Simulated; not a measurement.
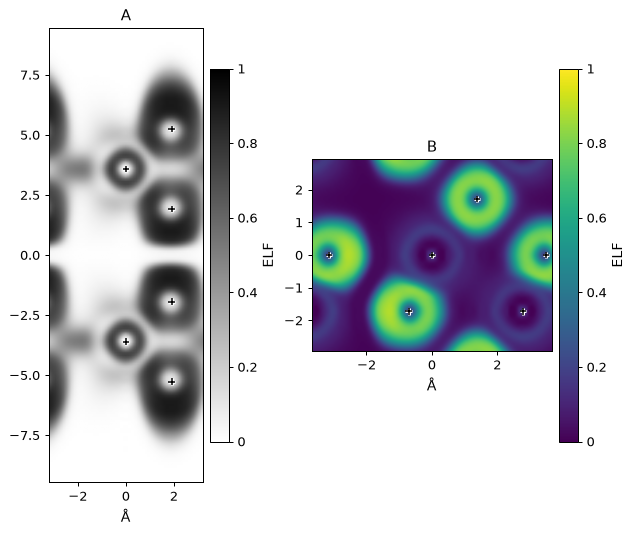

The ELF of 2 systems, each on a plane through atoms (crosses mark nuclei in the plane).

Theory: DFT, r2SCAN+rVV10, plane waves, PAW.

System 1: WSe₂ (slab), the (110) plane of the calculation cell, a cut from vacuum to vacuum. Started from the bilayer, stacking AA prototype, which need not be the ambient phase.

System 2: Ga₂O₃, the (110) plane of the conventional cell. Space group P-3m1; a cell that goes back to a database of computed crystals (as listed there, or changed since), not necessarily the ambient phase; started from the La2O3-164 prototype, which need not be the ambient phase.

### Match each panel to its system.

Panel A is system 1, WSe₂: the plane holds W and Se. W–Se (2.53 Å): the ELF is about 0.55 at the midpoint. Panel B is system 2, Ga₂O₃: the plane holds Ga and O. Ga–O (1.87 Å): the ELF peaks at about 0.80 in the valence shell of O, 0.6 Å from its nucleus, and is about 0.40 at the midpoint.

Of two timed runs behind this (r2SCAN+rVV10 relaxation; inputs of 5 to 6 atoms), the shorter took 86 s of wall time and the longer 2.2 min, on 2 to 4 threads of Arm Neoverse N1 or Intel Xeon 6975P-C (Granite Rapids). The hosts were shared, and the program was a development build.
